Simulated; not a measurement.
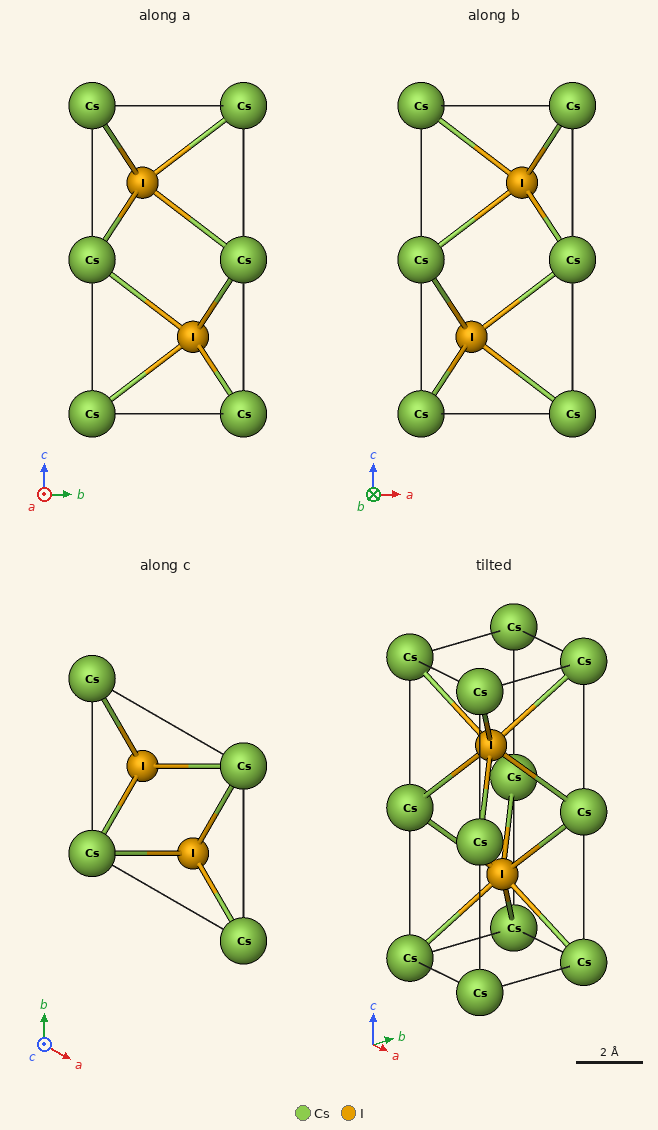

Ball-and-stick drawing of the structure, looking along the a axis, along the b axis, along the c axis and slightly off an axis. Lines trace the edges of the conventional unit cell.

Lattice parameters: a = 5.364 Å, b = 5.364 Å, c = 9.455 Å, α = 90.00°, β = 90.00°, γ = 120.00°. Put a along x and b in the xy plane.

Express the structure as a POSCAR file.

Answer.
```
Cs I
1.0
     5.364    0.000    0.000
    -2.682    4.645    0.000
     0.000    0.000    9.455
Cs I
2 2
Direct
  0.0000 0.0000 0.0000
  0.0000 0.0000 0.5000
  0.3333 0.6667 0.2500
  0.6667 0.3333 0.7500
```

Provenance: a structure type filled with these elements by a generator (whether the compound takes this form wasn't checked). Earlier steps of the study, as a rule a relaxation of our own, may have changed the cell and positions, so they can lie some per cent off the listed ones. It was set up as input for a calculation with the program.

Timing: the run behind this (4 atoms in its input) lasted 1.3 s of wall time on 2 threads of Intel Xeon at 2.5 GHz (Skylake/Cascade Lake), with a peak memory of 0.2 GiB. The host was shared with other jobs. The program was a development build.
